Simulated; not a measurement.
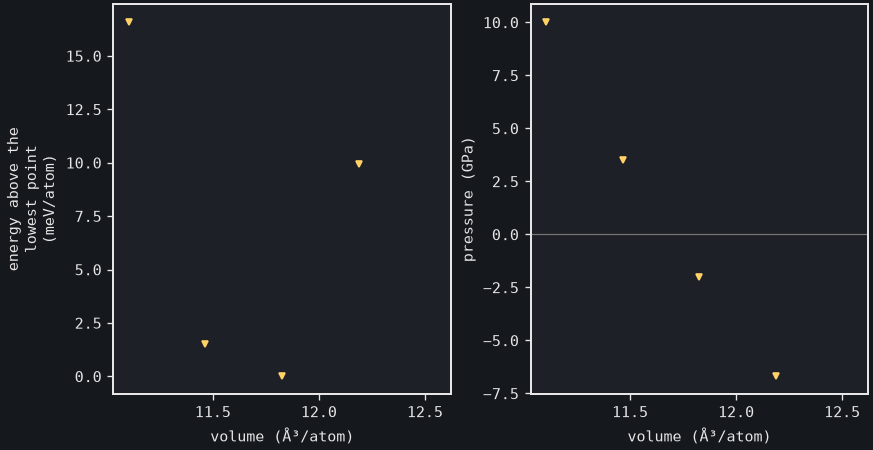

The figure shows the energy above the lowest point and pressure against volume for AlNi, space group Pm-3m (No. 221) (one of a set of cubic test structures, which need not be the stable phase).

How it was computed, with a development build: equation of state of a cubic crystal from periodic Kohn-Sham density functional theory without spin, third-order Birch-Murnaghan fit to the free energies; pressure corrected for the finite basis. Level: HSE06.

```csv
setting,value
structure type,CsCl
atoms in cell,2
space group number,221
lattice centring,simple cubic
k mesh,4×4×4
occupation method,Fermi–Dirac
occupation width,0.1 eV
wave cutoff,700 eV
datasets,hard PAW
density tolerance,1e-10 eV
bands,19
density cutoff ratio,4
search for lower states,default
exchange singularity,regularized
```

The point at volume 12.55 Å³/atom is left out of the plot. What does the calculation give there?

| volume (Å³/atom) | energy above the lowest point (meV/atom) | pressure (GPa) |
| --- | --- | --- |
| 12.55 | 29.7 | −10.7 |

Caveats: coarse k-mesh, values are not converged in k; pseudopotentials made with PBE, not this functional; run without spin, though Ni often carries a moment.
